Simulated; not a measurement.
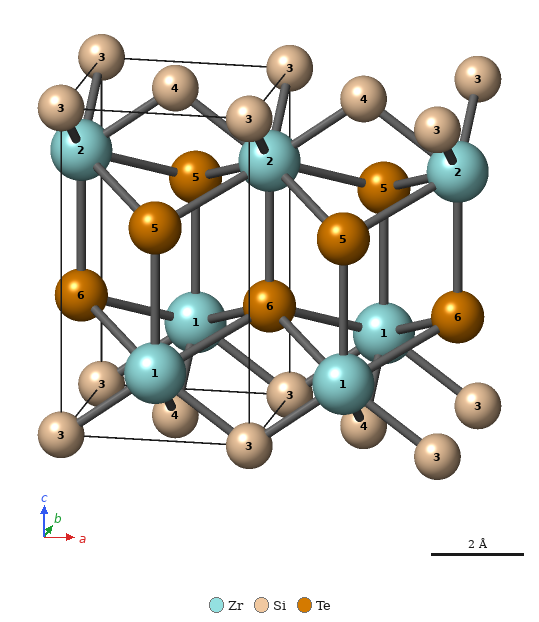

Fig. 1: The input geometry (ball-and-stick view of the cell of the calculation, repeated 2 × 1 × 1, seen slightly off an axis; atoms are numbered from 1 in the order of the input).

ZrSiTe: single-point calculation

ZrSiTe (P4/nmm, 6 atoms in the cell), computed with DFT PBE, scalar-relativistic, plane waves, PAW, no spin polarisation.

Figures and captions count atoms from 1; the log counts them from 0 in places.

The input
```yaml
crystal:
  lattice:
    - [4.1931634372, 0.0, 0.0]
    - [0.0, 4.1931634372, 0.0]
    - [0.0, 0.0, 7.3926185561]
  atoms:
    - { symbol: Zr, position: [0.5, 0.0, 0.2058] }
    - { symbol: Zr, position: [0.0, 0.5, 0.7942] }
    - { symbol: Si, position: [0.0, 0.0, 0.0] }
    - { symbol: Si, position: [0.5, 0.5, 0.0] }
    - { symbol: Te, position: [0.5, 0.0, 0.6497] }
    - { symbol: Te, position: [0.0, 0.5, 0.3503] }
basis:
  ecutwfc: 420
  ecutrho_ratio: 4
kpoints:
  mp_grid: { grid: [8, 8, 4] }
hamiltonian:
  xc: pbe
scf:
  occupations: { method: gaussian, width: 0.05 }
output:
  forces: true
  stress: true
  eigenvalues: true
```

Launched with:
```bash
dft run input.yaml --threads 8 --pin off --max-ram 15360MiB --backend cpu --events-out ev --progress --plain --runs-dir out
```

What the program printed
```
Engine: dft, aarch64-unknown-linux-gnu
Pseudopotentials: kind: paw
Pseudopotential: Zr, paw, valence charge 12, recommended cutoff 420 eV (normal), Zr.paw
Pseudopotential: Si, paw, valence charge 4, recommended cutoff 420 eV (normal), Si.paw
Pseudopotential: Te, paw, valence charge 16, recommended cutoff 420 eV (normal), Te.paw
Functional definition: PBE
  parameter kappa = 0.804
  parameter beta = 0.06672455060314922
  exchange = pbe_x(kappa = kappa, mu = beta*pi^2/3)
  correlation = pbe_c(beta = beta)
Crystal: 6 atoms, lattice volume = 129.982 Å³
Basis set: ecut = 420 eV, 2517 PW (Γ), exchange–correlation on 60×60×100 points (8 copies of the dense FFT grid, shifted against one another)
Bands: 39, of which v1, the nominal top of the filled ones, is band 32 counted from 1 (31 counted from 0)
Symmetry: 16 space group operations
Space group: P4/nmm (ITA 129), of the structure as read, at distance tolerance 5.1e-5 Å
k-points: 45 of 256
Non-local potential: Zr, projectors of the file, l = 0: 3, l = 1: 2, l = 2: 2, l = 3: 2
Non-local potential: Si, projectors of the file, l = 0: 2, l = 1: 2, l = 2: 2
Non-local potential: Te, projectors of the file, l = 0: 2, l = 1: 2, l = 2: 2, l = 3: 2
PAW form: soft (Blöchl's): semilocal exchange-correlation on the pseudo side does not see the compensation charge
PAW one-centre angular grid: Zr, 590 points (default); XC on 64 Gauss nodes
PAW one-centre angular grid: Si, 110 points (default); XC on 64 Gauss nodes
PAW one-centre angular grid: Te, 590 points (default); XC on 64 Gauss nodes
Initial density: superposition of atomic densities (neutral atoms: chi_scale 0, normalization atom), corrected by the library's trained network
Initial wavefunctions: pseudopotential atomic-orbital guess
Functional: x = pbe(κ = 0.804, μ = 0.2195149727645171), c = pbe(β = 0.06672455060314922)
SCF iter   1: F=—  HF=-23600.461772 eV  |F-HF|=—  |Δ(HF+E_count)|=         —  Δρ=4.50e-3  dr2=1.16e-1  ethr=1.77e-3  ⟨swp⟩=6.8  Hψ=7621  notcnv=0
preconditioner: auto → Kerker (q_TF=auto, 2.424 Å⁻¹)  [metal: Δε(μ)=0.025 eV  Ē_g=6.318 eV  σ=0.050 eV  W_gap=0.27  n_scr=36 (ndim 8)  ℏωp=17.2 eV  f_vac=0.000  D(μ)=4.34/eV (n_scr^D=36)]
SCF iter   2: F=—  HF=-23600.455543 eV  |F-HF|=—  |Δ(HF+E_count)|=   6.23e-3  Δρ=2.73e-3  dr2=4.19e-2  ethr=1.81e-4  ⟨swp⟩=1.5  Hψ=2171  notcnv=0  defer=10
SCF iter   3: F=—  HF=-23600.452121 eV  |F-HF|=—  |Δ(HF+E_count)|=   3.42e-3  Δρ=6.77e-4  dr2=2.07e-3  ethr=6.54e-5  ⟨swp⟩=2.0  Hψ=2125  notcnv=0  defer=10
SCF iter   4: F=—  HF=-23600.451838 eV  |F-HF|=—  |Δ(HF+E_count)|=   2.83e-4  Δρ=3.24e-4  dr2=2.55e-4  ethr=3.24e-6  ⟨swp⟩=2.0  Hψ=2045  notcnv=0  defer=2
automatic band count: iteration 4 solves 38 bands in place of 39: the levels show a gap, and the empty bands left out lie too high to hold charge; the band table lists the bands solved (type scf.n_extra_bands for more)
SCF iter   5: F=—  HF=-23600.451838 eV  |F-HF|=—  |Δ(HF+E_count)|=   7.95e-8  Δρ=9.79e-5  dr2=1.27e-5  ethr=3.98e-7  ⟨swp⟩=2.0  Hψ=2302  notcnv=0  defer=2
SCF iter   6: F=—  HF=-23600.451848 eV  |F-HF|=—  |Δ(HF+E_count)|=   9.95e-6  Δρ=2.87e-5  dr2=2.13e-6  ethr=1.98e-8  ⟨swp⟩=2.0  Hψ=3040  notcnv=0  defer=2
SCF iter   7: F=—  HF=-23600.451848 eV  |F-HF|=—  |Δ(HF+E_count)|=   3.53e-7  Δρ=9.80e-6  dr2=2.15e-7  ethr=3.33e-9  ⟨swp⟩=2.0  Hψ=2246  notcnv=0  defer=2
SCF iter   8: F=-23600.451848 eV  HF=-23600.451848 eV  |F-HF|=8.73e-10  |Δ(HF+E_count)|=   3.69e-8  Δρ=2.09e-6  dr2=8.11e-9  ethr=1.56e-10  ⟨swp⟩=7.1  Hψ=6428  notcnv=0
SCF 1 converged in 8 iterations: F = -23600.451848 eV  dr2 = 8.11e-9
  greatest PAW one-centre occupation: 0.998 electrons in one spin orbital (limit 2), on the Te atom at site 5 (counted from 0), in its partial waves of l = 2
SCF converged after 8 iterations
Free energy (F): -23600.451848 eV
Harris-Foulkes:  -23600.451848 eV  (|F-HF|=8.73e-10)
Internal energy: -23600.446715 eV  (E = F + TS)
E sigma→0 (E₀):  -23600.449282 eV
Entropy (-TS):   -0.005132 eV (-0.855 meV/atom)
Fermi energy:    12.258110 eV
--- Per-component energies (eV) ---
  E_band       = -602.979587
  E_kinetic    = 1117.019272
  E_local      = -3650.677668  (includes V_loc(G=0)·N_el)
  E_nonlocal   = -405.627379
  E_hartree    = 1976.619101
  E_xc         = -687.018231
  E_vxc        = -690.070831  (∫ρ·V_xc dr)
  E_paw        = -16259.111276  (= ΣΔE_a)
  E_vpaw       = -926.862632  (= ΣTr[D̂ρ^β])
  E_aug_tail   = -0.000327  (compensation charges beyond the density's cutoff)
  E_ewald      = -5691.650208
  E_smearing   = -0.005132  (= −TS)
  E_closure    = 0.000000  (closes the sum)
  Σ components = -23600.451848   (vs F -23600.451848, Δ=0.00e0)
--- Forces (eV/Å), atoms counted from 1 ---
  atom   1  Zr     0.00000000     0.00000000     3.93864093
  atom   2  Zr     0.00000000     0.00000000    -3.93864093
  atom   3  Si     0.00000000     0.00000000     0.00000000
  atom   4  Si     0.00000000     0.00000000    -0.00000000
  atom   5  Te     0.00000000     0.00000000    -0.88426597
  atom   6  Te     0.00000000     0.00000000     0.88426597
  max |Σ_I F_I| component: 1.11e-16 eV/Å
--- Stress (GPa, compression-positive) ---
        1.237441       0.000000       0.000000
        0.000000       1.237441       0.000000
        0.000000       0.000000      16.870364
  P = ⅓ Tr σ = 6.4484 GPa (64.484 kbar)
--- Band table (eV; the first three rows and the last of 45) ---
  k-point 0: bands = ["-36.6915", "-36.6882", "-24.6609", "-24.6571", "-24.6548", "-24.6548", "-24.6511", "-24.6486", "-24.6486", "-24.6454", "-24.6437", "-24.6406", "-14.8396", "-14.8166", "-14.8166", "-14.7975", "-14.7975", "-14.7784", "-0.3334", "1.1754", "3.0524", "6.6577", "8.5227", "8.7947", "8.7947", "9.1964", "9.6523", "9.6523", "9.6544", "11.0913", "11.0913", "12.1865", "12.5543", "13.2026", "13.2026", "13.4771", "13.8977", "13.9119"]
  k-point 1: bands = ["-36.6915", "-36.6882", "-24.6610", "-24.6571", "-24.6548", "-24.6548", "-24.6511", "-24.6486", "-24.6486", "-24.6454", "-24.6437", "-24.6406", "-14.8367", "-14.8162", "-14.8162", "-14.7979", "-14.7979", "-14.7813", "-0.2063", "0.8877", "3.3326", "6.6644", "7.5296", "8.7845", "8.7845", "9.5945", "9.5945", "9.6125", "10.3742", "11.2220", "11.2220", "12.5673", "12.5716", "13.2771", "13.2771", "13.2945", "13.4476", "14.1294"]
  k-point 2: bands = ["-36.6914", "-36.6883", "-24.6610", "-24.6571", "-24.6548", "-24.6548", "-24.6511", "-24.6486", "-24.6486", "-24.6454", "-24.6437", "-24.6406", "-14.8334", "-14.8158", "-14.8158", "-14.7983", "-14.7983", "-14.7846", "0.0027", "0.5501", "3.6054", "6.6713", "6.9749", "8.7744", "8.7744", "9.5434", "9.5434", "9.5718", "11.3515", "11.3515", "11.4342", "12.3084", "12.5899", "13.0726", "13.3535", "13.3535", "13.4172", "14.6104"]
  k-point 44: bands = ["-36.6866", "-36.6866", "-24.6581", "-24.6581", "-24.6561", "-24.6561", "-24.6488", "-24.6488", "-24.6484", "-24.6484", "-24.6389", "-24.6389", "-14.8689", "-14.8689", "-14.8367", "-14.8367", "-14.7953", "-14.7953", "1.2393", "1.2393", "4.7480", "4.7480", "7.0066", "7.0066", "7.4626", "7.4626", "9.7157", "9.7157", "11.1211", "11.1211", "11.1823", "11.1823", "13.2285", "13.2285", "13.9475", "13.9475", "14.3337", "14.3337"]
```

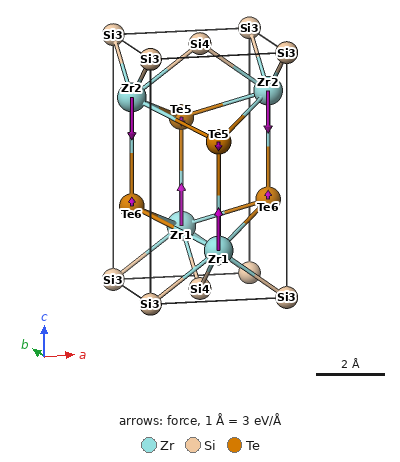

Fig. 2: Forces on the atoms as pink arrows (ball-and-stick view of the cell of the calculation, seen slightly off an axis; atoms are numbered from 1 in the order of the input). The largest act on Zr1, Zr2 (3.94 eV/Å). The geometry is not a stationary point of this energy.

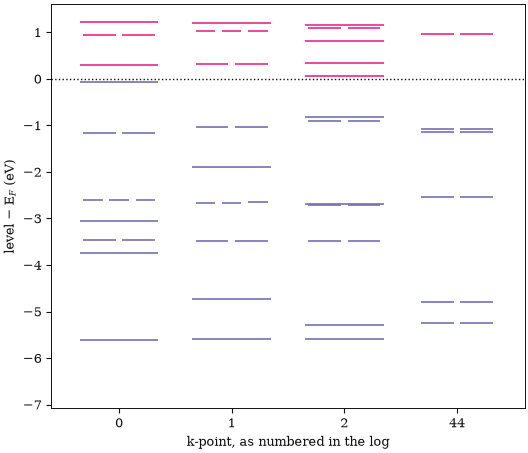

Fig. 3: Kohn–Sham levels near the Fermi level (dotted) at the few k-points that the log prints; levels within 0.02 eV of each other stand side by side. The system is metallic on the full mesh.

Results in brief

- outcome: converged
- space group (tolerance 0.01 Å): P4/nmm (129)
- electrons treated: 64
- free energy: −23600.4518 eV
- Fermi energy: 12.258 eV
- gap on the k-point mesh: none (metallic)
- pressure: 6.45 GPa
- largest force (length of the vector): 3.939 eV/Å
- hardware: 8 threads of Arm Neoverse V2, 24 GiB of memory available, shared host
- wall time: 3 s (CPU time 13 s)
- peak memory: 0.68 GiB
